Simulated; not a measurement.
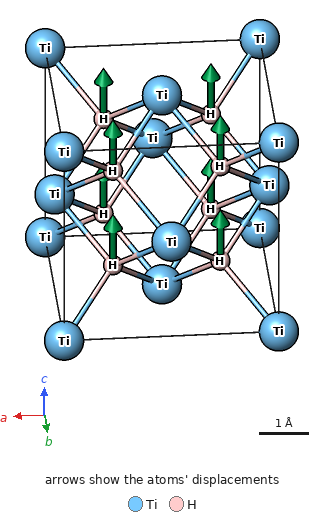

The lowest optical mode of a crystal of TiH2 (a generated structure), space group Fm-3m (No. 225), at the zone centre. The green arrows give the relative displacements of the atoms. A ball-and-stick model of the conventional cell (4 times the calculation's cell), seen from a free direction. Lengths and directions refer to the drawn axes.

Level of theory: DFT PBE, scalar-relativistic, plane waves, PAW.

Input file:
```yaml
crystal:
  lattice:
    - [-1.5653575921, 1.5653575921, 2.2133516493]
    - [1.5653575921, -1.5653575921, 2.2133516493]
    - [1.5653575921, 1.5653575921, -2.2133516493]
  atoms:
    - { symbol: Ti, position: [0.0, 0.0, 0.0] }
    - { symbol: H, position: [0.75, 0.25, 0.5] }
    - { symbol: H, position: [0.25, 0.75, 0.5] }
basis:
  ecutwfc: 420
kpoints:
  mp_grid: { grid: [20, 20, 20] }
hamiltonian:
  xc: pbe
scf:
  occupations: { method: fermi_dirac, width: 0.15 }
output:
  eigenvalues: true
phonons:
  method: dfpt
  eigenvectors: true
```

Launched with:
```bash
dft run input.yaml --threads 1 --pin off --max-ram 2560MiB --backend cpu --events-out ev --progress --plain --runs-dir out
```

The frequencies depend somewhat on the k-mesh and the smearing.

### Is the structure stable against all modes at this point?

Yes: this softest mode has a real frequency, and so have all others here. That speaks for this wave vector alone: the rest of the zone isn't judged here. This is the T₁u mode (triply degenerate; one member of the set is drawn) at 33.0 THz, the lowest optical level, infrared-active by symmetry. The Ti atoms hardly move; the H sublattice moves as a whole against them, along c; the kinetic energy is shared as H 96 %, Ti 4 %. In this calculation the crystal has no gap, so free carriers would screen its infrared response.

Run time: the PBE phonon run behind this needed 2.4 min of wall time on one thread of Intel Xeon Platinum 8259CL (Skylake/Cascade Lake), with a peak memory of 1.3 GiB. The host was shared with other jobs. The program was a development build.
